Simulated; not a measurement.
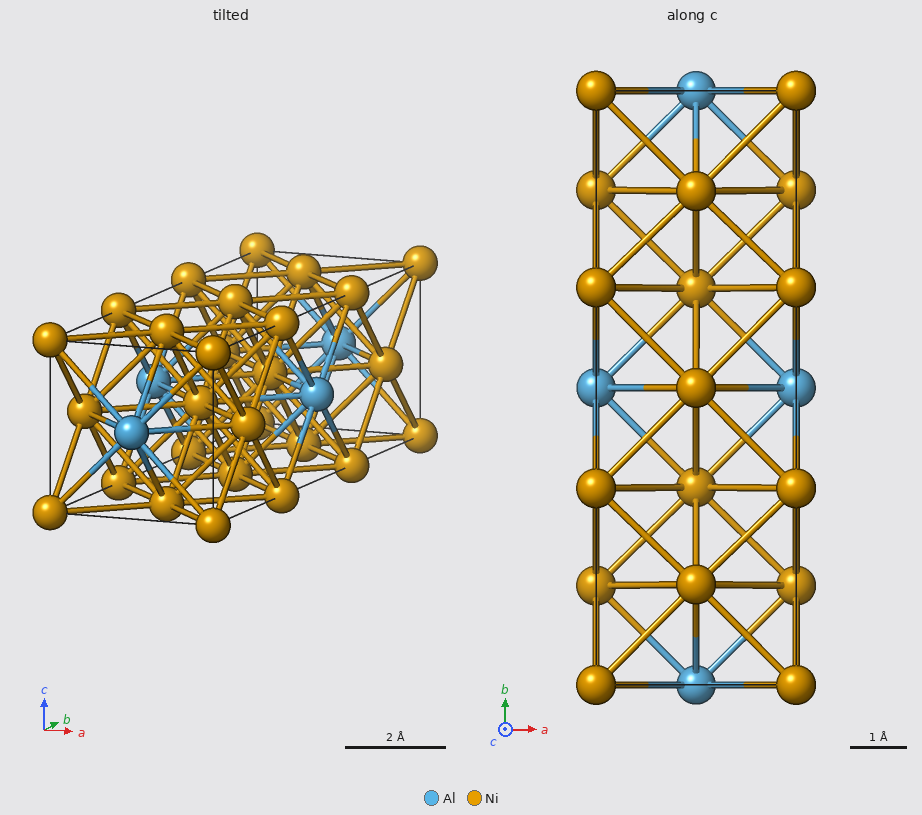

Shown here is a ball-and-stick view of the crystal, taken slightly off an axis and along the c axis. The edges of the conventional unit cell are marked. Cell: a = 3.57 Å, b = 10.61 Å, c = 3.54 Å, α = 90.00°, β = 90.00°, γ = 90.00°.

The cell started as a structure type filled with these elements by a generator (whether the compound takes this form wasn't checked). Earlier steps of the study, as a rule a relaxation of our own, may have changed the cell and positions, so they can lie some per cent off the listed ones. It went into a calculation with the program.

Describe the arrangement of the atoms.

Answer. Formula: AlNi5. Space group: Cmmm (No. 65). Lattice: base-centred orthorhombic. Content of the cell: 2 Al, 10 Ni (Z = 2). Al sits among twelve Ni in a cuboctahedral arrangement at about 2.5 Å. Ni takes three kinds of site: 2a with eight Ni and four Al in a cuboctahedral arrangement (about 2.5 Å to Ni, 2.5 Å to Al); 4i with ten Ni and two Al in a cuboctahedral arrangement (about 2.5 Å to Ni, 2.5 Å to Al); 4j with ten Ni and two Al in a cuboctahedral arrangement (about 2.5 Å to Ni, 2.5 Å to Al). The bonds build a three-dimensional framework.

Setup: DFT PBE, scalar-relativistic, plane waves, PAW; E_cut = 420 eV, k-points about 0.18 Å⁻¹ apart, Gaussian smearing of 0.1 eV, collinear spins.

Which atoms carry magnetic moments in this run, and how do they order?

Answer. The state reached is ferromagnetic. Sizes: Ni 0.3 μB; net moment 1.4 μB in the run's cell of 6 atoms.

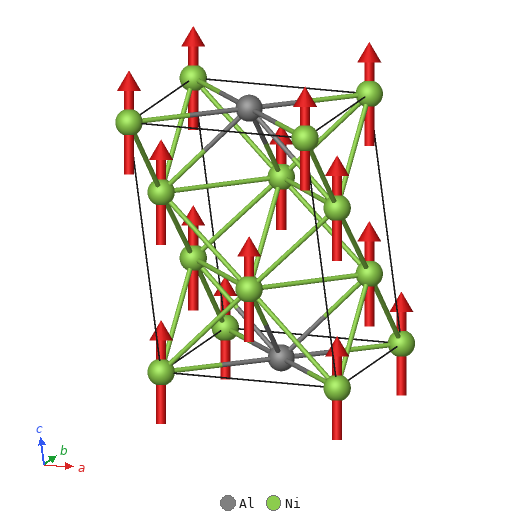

Site moments above 0.25 μB as arrows, small induced ones on non-metal atoms left out (red along the largest or up, blue against, purple across). The run's cell of 6 atoms is drawn in a reduced setting, so axes and origin can differ from the first picture.

What is the electronic character?

Answer. No gap: in this calculation bands cross the Fermi level.

What charge does Bader's analysis assign to each element?

Answer. Al +1.88 e; Ni -0.60 to -0.32 e.

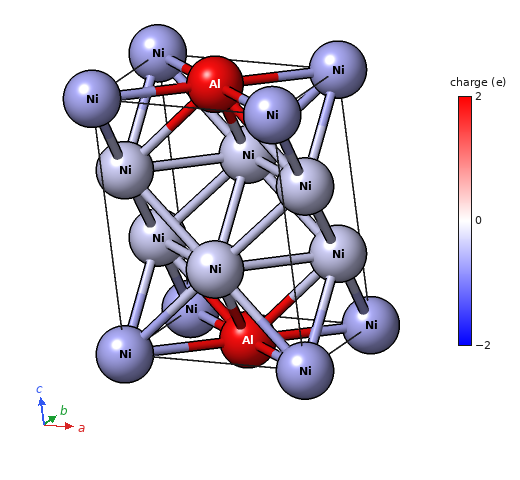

The atoms coloured by those charges. The run's cell of 6 atoms is drawn in a reduced setting, so axes and origin can differ from the first picture.

Is this the optimised geometry for these settings?

Answer. Yes. All forces vanish to within 0.01 eV/Å. The pressure is 0.0 GPa, close to zero.

Timing: the run behind this (6 atoms in its input, 3 SCF iterations) took 1.7 min of wall time on 4 threads of Intel Xeon at 2.7 GHz, with a peak memory of 1.7 GiB. Launch command: `dft run input.yaml --threads 4 --pin off --max-ram 8192MiB --backend cpu --events-out ev --progress --plain --runs-dir out`. The host was shared, and the program was a development build.
